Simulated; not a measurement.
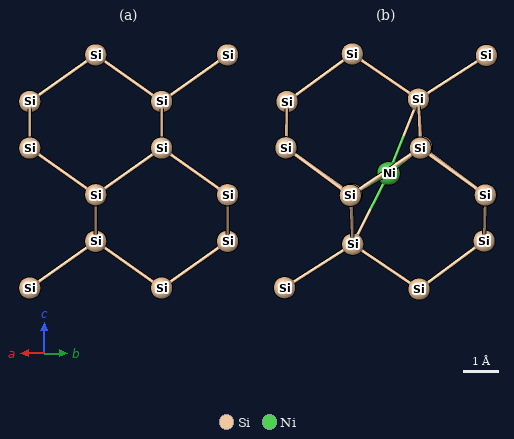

Left: perfect Si. Right: the same region with one point defect, after relaxing the atoms in a supercell of 64 sites. The picture is a ball-and-stick view of the atoms within 4.6 Å of one point, in a slice 4.2 Å thick across the line of sight, seen along [110].

Theory: DFT, PBEsol, PAW, plane waves. (plane-wave cutoff 420 eV; k-point mesh 1 × 1 × 1; mesh shifted by (0.25, 0.25, 0.25); collinear spin) Fermi-Dirac smearing of 0.01 eV. A uniform background neutralises the charged cell. The axes drawn are those of the host's conventional cell.

What kind of defect was made?

An extra nickel atom is put between the host's atoms (an interstitial).

The charge state of the cell is +2.

What does the relaxation do around it?

The Ni atom starts at a place that has, in the undisturbed host, about 10 Si at 2.35 to 2.72 Å around it and ends with 6 Si at 2.29 to 2.33 Å. Of the host's atoms, a silicon atom moves furthest from its site, by 0.10 Å. The Ni atom itself moves about 1.05 Å from where it was put, the exact value depending on how a shift of the host is counted. The cell ends without a net magnetic moment.

Limits of the set-up: the cell is charged, on a uniform background, and energies carry no finite-size correction.

A run of the PBEsol relaxation behind this (65 atoms in its input) took 12 s of wall time on one NVIDIA GB200 GPU, with 8 threads of Arm Neoverse V2. Launch command: `dft run in.yaml --threads 8 --pin off --max-ram 118750MiB --runs-dir r --events-out ev --progress --plain --backend cuda --devices 0, --max-vram 170GiB`. The machine was shared, so the time is rough. The program was a development build.
